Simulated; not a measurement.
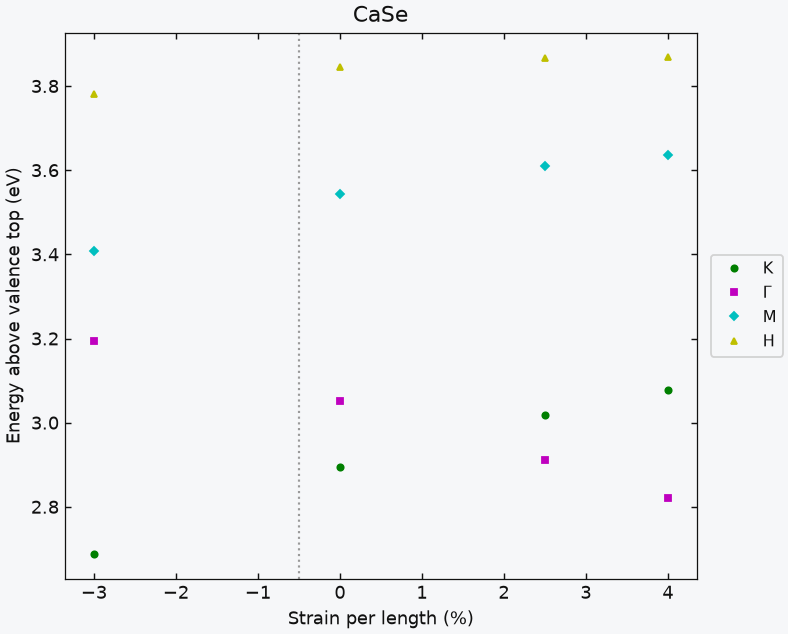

Lowest conduction level at each named k point, counted from the valence-band top at Γ. The names follow the standardised cell of this lattice; in reduced coordinates of the cell that was run, K is (0.333, 0.333, 0), M is (0.5, 0, 0) and H is (0.333, 0.333, 0.5). One run is left out (dotted line).

System: CaSe (wurtzite type before relaxing), space group P6_3/mmc, 4 atoms in the cell, relaxed with r2SCAN; unstrained, a = 5.006 Å, c = 5.876 Å (hexagonal axes). All lengths are scaled by the strain listed, and the atoms are relaxed again with r2SCAN. Points keep the names and reduced coordinates of the unstrained primitive cell. Level of theory: r2SCAN, built-in PAW set, no spin polarisation, no spin-orbit coupling, 6×6×4 k mesh, 500 eV cutoff, fixed occupations.

| strain | K (eV) | Γ (eV) | M (eV) | H (eV) |
| --- | --- | --- | --- | --- |
| −3 % | 2.69 | 3.19 | 3.41 | 3.78 |
| 0 % | 2.89 | 3.05 | 3.54 | 3.85 |
| +2.5 % | 3.02 | 2.91 | 3.61 | 3.87 |
| +4 % | 3.08 | 2.82 | 3.63 | 3.87 |

Question: What does the missing run, at −0.5 %, give?

Answer: Fits through the other points give 2.86 eV at K (a parabola), 3.07 eV at Γ (a straight line), 3.52 eV at M (a parabola) and 3.84 eV at H (a parabola). The run itself gives 2.86, 3.08, 3.53 and 3.84 eV, within 0.01 eV of the estimates.

Spin-orbit coupling is left out, which matters for Se. The PAW data sets were made with another functional. LDA, GGA and most meta-GGA functionals understate gaps. The usual form of CaSe is rocksalt.

Time and hardware: 5 timed runs behind this (r2SCAN single point; inputs of 4 atoms) took 7.2 to 17 s of wall time each (median 8.1 s), on 2 to 4 threads of Intel Xeon at 2.5 GHz (Skylake/Cascade Lake), where recorded. Launch command of the longest: `dft run input.yaml --threads 2 --pin off --max-ram 2211MiB --backend cpu --events-out ev --progress --plain --runs-dir out`. Some hosts were shared with other jobs. The program was a development build.
